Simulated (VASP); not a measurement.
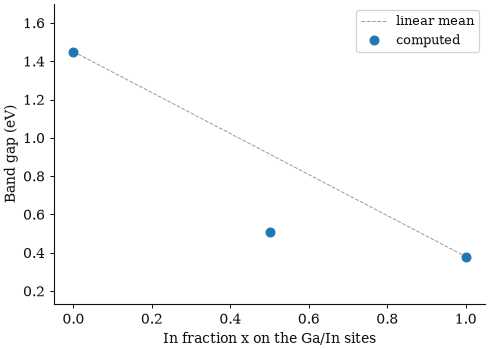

Band gap against composition for ordered alloys between GaP (x = 0) and InP (x = 1) on the zincblende lattice, each cell relaxed with r2SCAN. Gaps are the smallest over the k points computed, and direct or indirect in the zone of each ordered cell. Level of theory: LDA, VASP PAW recommended LDA set, no spin polarisation, no spin-orbit coupling; code VASP 6.6.1.

> How large is the bowing?

With b = (linear mean − gap)/[x(1 − x)], the cells give 1.6 eV for InGaP$_{2}$ (CuPt order).

| cell | x | atoms | space group | volume (Å³/atom) | gap (eV) | kind |
| --- | --- | --- | --- | --- | --- | --- |
| GaP | 0.00 | 2 | F-43m | 20.24 | 1.45 | indirect |
| InGaP$_{2}$ | 0.50 | 4 | R3m (CuPt order) | 22.98 | 0.51 | direct |
| InP | 1.00 | 2 | F-43m | 25.77 | 0.38 | direct |

The end compounds differ in kind (GaP indirect, InP direct), so a band edge changes place along the series and b mixes that crossover with true bowing. The end compounds differ by 8.4 % in lattice parameter (cube root of the volume). Small ordered cells aren't random alloys; their gaps depend on the ordering. LDA, GGA and most meta-GGA functionals understate gaps. InGaP$_{2}$ and InP: spin-orbit coupling is left out, which matters for In. GaP: measured GaP has its conduction bottom near X; the order of its valleys hangs on the functional and the volume. InGaP$_{2}$: the cell was built by a generator and needn't be a form met in nature.

One of the runs behind this, the LDA single point (4 atoms in its input), took 3.8 min of wall time on one MPI rank of Intel Xeon 6975P-C. Command: `mpirun -np 1 vasp_std`. The host was shared, so the time is rough.
